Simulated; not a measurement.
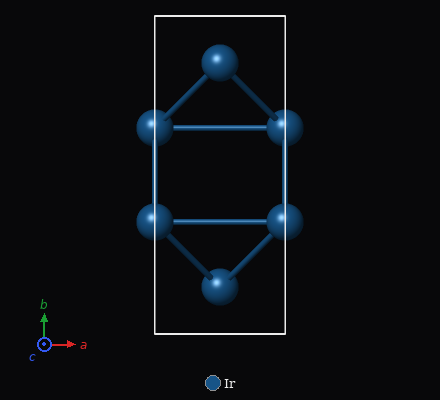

Ir (Cmcm, No. 63): the geometry given to an electronic-structure calculation, possibly off equilibrium; the starting structure was generated, so it need not be a known form of this composition.

Space group Cmcm (No. 63). a = 2.693 Å, b = 6.581 Å, c = 3.615 Å, α = 90.00°, β = 90.00°, γ = 90.00°
```json
{"atom": "Ir", "site": "4c", "symmetry": "m2m", "x": "0.0000", "y": "0.3522", "z": "0.7500"}
```

Q: What will an integrated-DPC-like image along [001] show? Simulated as the projected potential of neutral atoms (B = 0.5 Å²) blurred by a 1.04 Å probe, the thin-sample limit of integrated differential phase contrast. Shot noise and the speckle of an amorphous layer were added.

A: The columns repeat on a centred rectangular net of 2.69 × 6.58 Å (plane group c2mm). All columns are alike (Ir). The shortest distance between visible columns is 1.90 Å in projection. Along the beam the structure repeats every 3.62 Å (by the cell; the image doesn't show it).

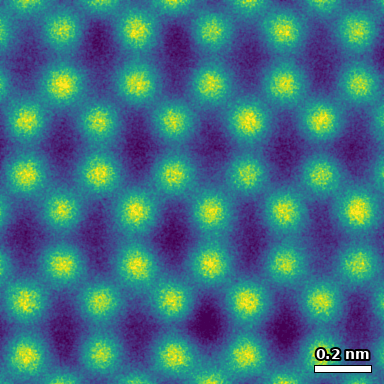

The simulated image.

Cost: the run behind this (2 atoms in its input) took 20 s (wall time) on 2 threads of Intel Xeon 6975P-C (Granite Rapids). Launch command: `dft run input.yaml --threads 2 --pin off --max-ram 5120MiB --backend cpu --events-out ev --progress --plain --runs-dir out`. The host was shared, and the program was a development build.
